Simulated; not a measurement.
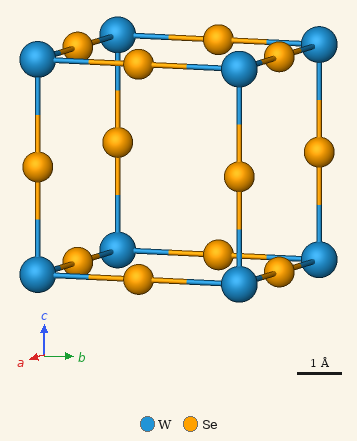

Normal modes of a crystal of WSe$_{3}$ (a generated structure), space group Pm-3m (No. 221), at the zone centre. A ball-and-stick model of the cell of the calculation, seen slightly off an axis.

Theory: DFT PBE, scalar-relativistic, plane waves, PAW. (plane-wave cutoff 420 eV; k-point mesh 8 × 8 × 8; occupations fermi dirac; smearing width 0.15 eV; no spin polarisation)

The frequencies depend somewhat on the k-mesh and the smearing.

**Give the spectrum at this point.**

The calculation's cell holds 4 atoms, so there are 9 optical modes, in 3 levels. The optical modes span 2T₁u + T₂u. One level is unstable (imaginary frequency).

| level | symmetry | frequency (cm⁻¹) | activity |
| --- | --- | --- | --- |
| 1 | T₁u | 58i | infrared-active |
| 2 | T₂u | 39 | silent |
| 3 | T₁u | 223 | infrared-active |

In this calculation the crystal has no gap, so free carriers would screen its infrared response.

The modes drawn as arrows (one member of each degenerate set):

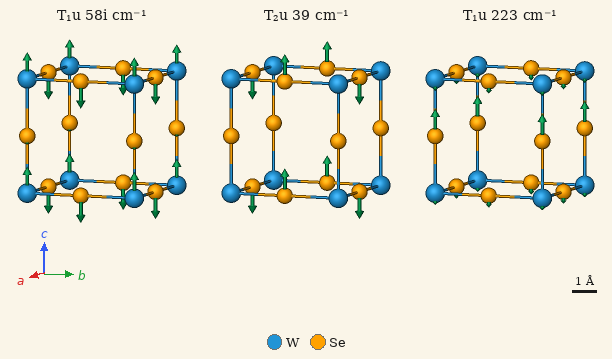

Time and hardware: the PBE phonon run behind this took 5.1 min on 4 threads of Arm Neoverse V1, with a peak memory of 1.7 GiB. The command was `dft run input.yaml --threads 4 --pin off --max-ram 12288MiB --backend cpu --events-out ev --progress --plain --runs-dir out`. The host was shared with other jobs. The program was a development build.
